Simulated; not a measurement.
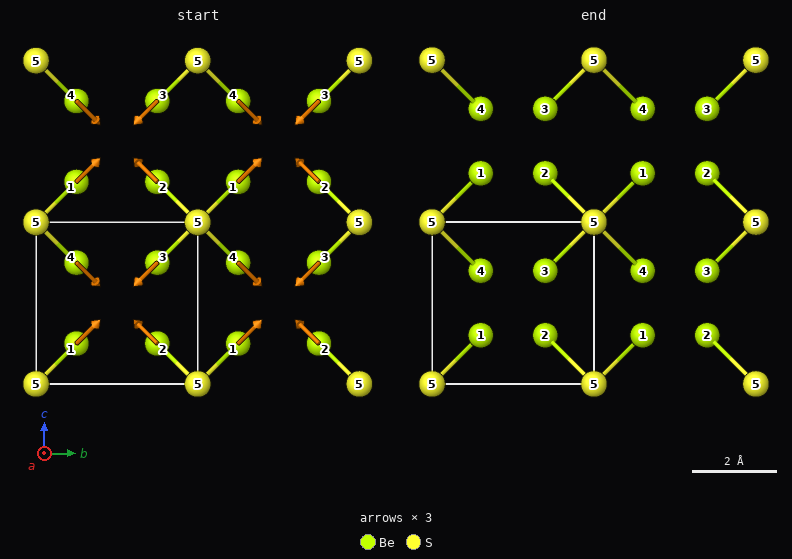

The structure of solid Be$_{4}$S (a generated structure, set up in P-43m) (coarse preliminary run) before (left) and after (right) a relaxation, at one scale. The orange arrows give the displacements, magnified 3 times.

The picture is a ball-and-stick view of the cell of the calculation, repeated 1 × 2 × 2 with one cell outlined, seen along the a axis.

Theory: DFT PBE, scalar-relativistic, plane waves, PAW. Settings: plane-wave cutoff 420 eV; k-point mesh 4 × 4 × 4; occupations gaussian; smearing width 0.1 eV; no spin polarisation; cell and atoms relaxed; force threshold 0.04 eV/Å; at most 70 steps.

### Describe what moved and what it gained.

After 4 accepted moves (5 points after the start) the energy has fallen by 1095 meV per atom. Largest force component: 5.1 eV/Å at the start, 0.027 eV/Å at the end. The pressure goes from 36.33 to −0.09 GPa. At 1 point the geometry stayed and the basis and grid were re-selected for the new cell (energy shift of less than 0.05 meV per atom at most each time). The largest moves relative to the cell, 0.34 Å, are those of Be1, Be2, Be3 and Be4. Be1 goes along [1 1 1]. S stays in place. The volume changes by +0.5 %, with a = b = c 3.858 → 3.864 Å (+0.2 %). Among the contacts that change: Be1–S5 1.670 → 2.013 Å. The space group stays P-43m (No. 215). The run took 6.7 s on 1 thread of Arm Neoverse V1, with other jobs on the host, peak memory 0.28 GiB.

Limits of the set-up: the k-point mesh may be coarse for a cell with partly filled bands.
